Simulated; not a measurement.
System: CdO₂ (space group Fm-3m).

Computed with a development build: equation of state of a cubic crystal from periodic Kohn-Sham density functional theory without spin, third-order Birch-Murnaghan fit to the free energies; pressure corrected for the finite basis.

structure type fluorite; atoms in cell 3; space group number 225; lattice centring face-centred primitive; occupation method Fermi–Dirac; datasets soft-1 PAW; density tolerance 1e−07 eV; bands 20; density cutoff ratio 4; search for lower states default.

Settings that differ: r2SCAN: wave cutoff 500 eV, k mesh 11×11×11, occupation width 0.1 eV; PBE: wave cutoff 420 eV, k mesh 18×18×18, occupation width 0.0612 eV.

Predict the energy above the lowest point against volume, with one curve for each functional. The cases: r2SCAN; PBE.

The fitted equilibrium volumes, smallest first, are r2SCAN 12.33, PBE 12.85 Å³/atom. The fitted bulk moduli, smallest first, are PBE 105, r2SCAN 124 GPa.

r2SCAN:
```
volume (Å³/atom)  energy above the lowest point (meV/atom)
           11.82                                       8.6
           12.20                                       0.0
           12.59                                       1.4
           12.97                                      11.2
           13.36                                      27.8
```

PBE:
```
volume (Å³/atom)  energy above the lowest point (meV/atom)
           12.07                                      17.2
           12.33                                       7.4
           12.59                                       1.8
           12.85                                       0.0
           13.10                                       1.6
           13.36                                       6.2
           13.62                                      13.5
```

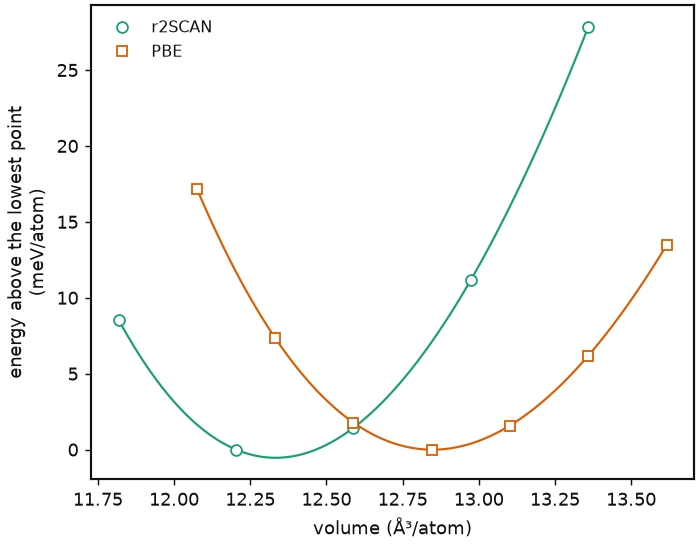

Limits of the calculation: cubic model structure, not the ambient form; no spin polarisation, a magnetic state may lie lower.
